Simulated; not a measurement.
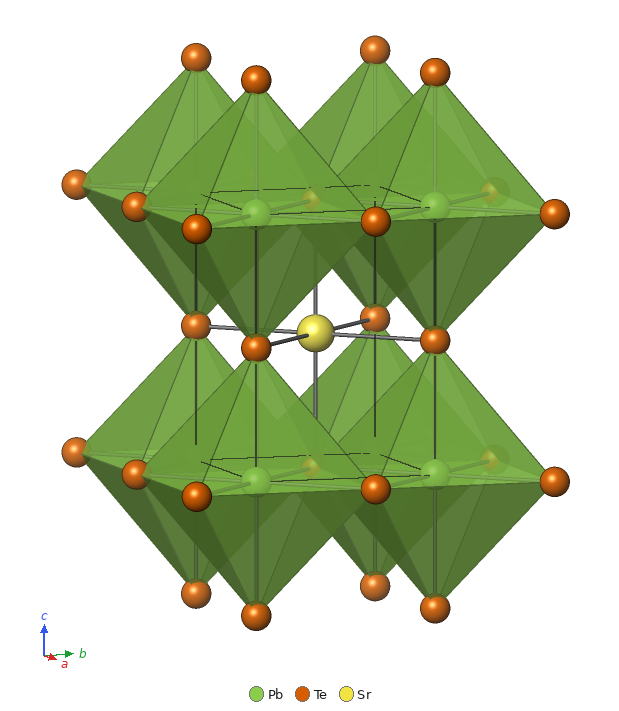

Polyhedral model, viewed slightly off an axis. The wireframe shows the conventional unit cell. Some atoms of the next cells are drawn as well.

SrTe₂Pb, space group P4/mmm (No. 123), a = 4.652 Å, b = 4.652 Å, c = 6.649 Å, α = 90.00°, β = 90.00°, γ = 90.00°. The structure comes from a structure type filled with these elements by a generator (whether the compound takes this form wasn't checked). The cell was then strained or its atoms displaced on purpose. The program was used for an electronic-structure calculation on it.

This one geometry was computed with an electronic-structure code (DFT, plane waves, PAW) at three levels of theory: r2SCAN, PBE and HSE06. It was relaxed with r2SCAN and then strained.

**How does the band gap change with the level of theory?**

PBE: a gap of 1.15 eV, indirect; r2SCAN: a gap of 1.44 eV, direct; HSE06: a gap of 1.57 eV, direct.

**Collect the results in a table.**

| level | cutoff (eV) | k-mesh of the run's cell | gap (eV) | pressure (GPa) |
| --- | --- | --- | --- | --- |
| r2SCAN | 500 | 6×6×4 | 1.44 | 0.5 |
| PBE | 420 | 6×6×4 | 1.15 | 0.8 |
| HSE06 | 420 | 4×4×4 | 1.57 | 0.3 |

Gaps are taken on the k-mesh or band path of each run.

Wall time of the runs with 4 atoms in the input: PBE single point, 2.8 s; r2SCAN single point, 6.8 s; HSE06 single point, 79 s. They ran on 4 threads (processor not recorded). Each time covers all that its run computed. The program was a development build.
